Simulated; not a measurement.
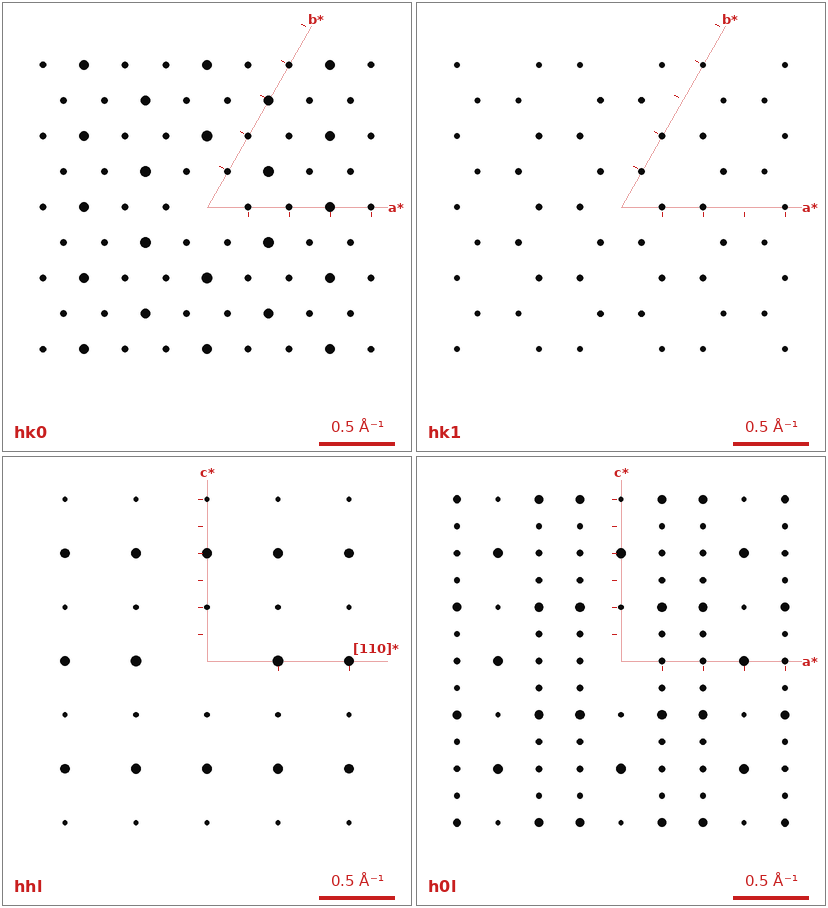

Simulated precession-type sections (neutrons; kinematic intensities, B = 0.5 Å²). The ticks mark integer indices of the conventional cell.

The compound is SnPt. Structure: coordinates from a relaxation with the program, DFT PBE, scalar-relativistic, plane waves, PAW; the starting structure was generated, so it need not be a known form of this composition.

Question: What cell do the layers give?

Answer: a* = 0.276, b* = 0.276, c* = 0.181 Å⁻¹, γ* = 60°; the cell is hexagonal with a = 4.18 Å, c = 5.51 Å (hexagonal axes).

Question: Which reflection conditions do the layers show?

Answer: Reflections are present only under these conditions. hkl: no condition; hk0: no condition; h0l: no condition; hhl: l = 2n; 00l: l = 2n. The lattice is primitive (P). Further gaps, such as 0 3 1, 3 0 1, 3 0 3, come from atoms on special positions, not from the group's general conditions.

Question: Which space groups fit?

Answer: The intensities have Laue symmetry 6/mmm (the hk0 layer shows 6mm, hk1 shows 6mm). With these conditions the candidates are P6_3mc (No. 186), P-62c (No. 190), P6_3/mmc (No. 194). Diffraction geometry alone does not choose among them; the structure has P6_3/mmc.

Cost: the PBE cell relaxation behind this (4 atoms in its input) needed 2.4 min of wall time on one thread of Arm Neoverse V1, with a peak memory of 0.49 GiB. Launch command: `dft run input.yaml --threads 1 --pin off --max-ram 2560MiB --backend cpu --events-out ev --progress --plain --runs-dir out`. The host was shared, so the time is rough. The program was a development build.
